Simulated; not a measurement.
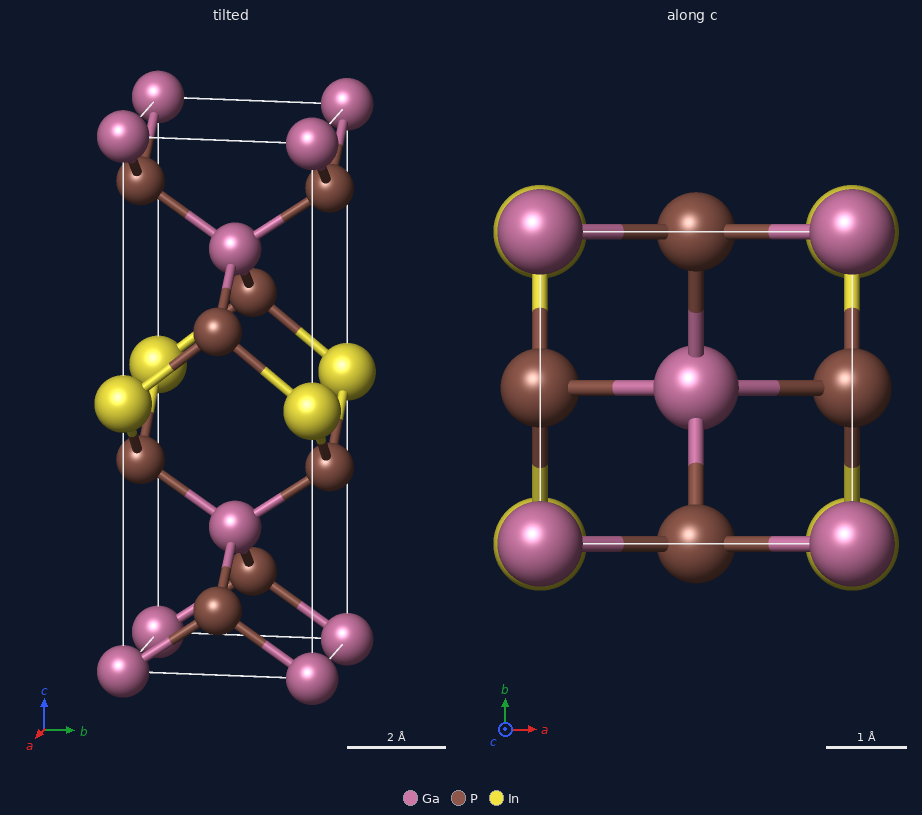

Structure drawing (ball-and-stick), viewed slightly off an axis and along the c axis. The frame is the conventional unit cell; atoms at its boundary are shown with their periodic copies.

InGa₃P₄, space group P-4m2 (No. 115), a = 3.93 Å, b = 3.93 Å, c = 11.18 Å, α = 90.00°, β = 90.00°, γ = 90.00°.

Theory: difference of finished runs, DFT, r2SCAN, plane waves, PAW. Numerical settings: E_cut = 500 eV.

> Metal or not?

A semiconductor at this level, with a gap of 1.73 eV.

The structure comes from a structure type filled with these elements by a generator (whether the compound takes this form wasn't checked). Earlier steps of the study, as a rule a relaxation of our own, may have changed the cell and positions, so they can lie some per cent off the listed ones. It was run through an electronic-structure code as a DFT input.
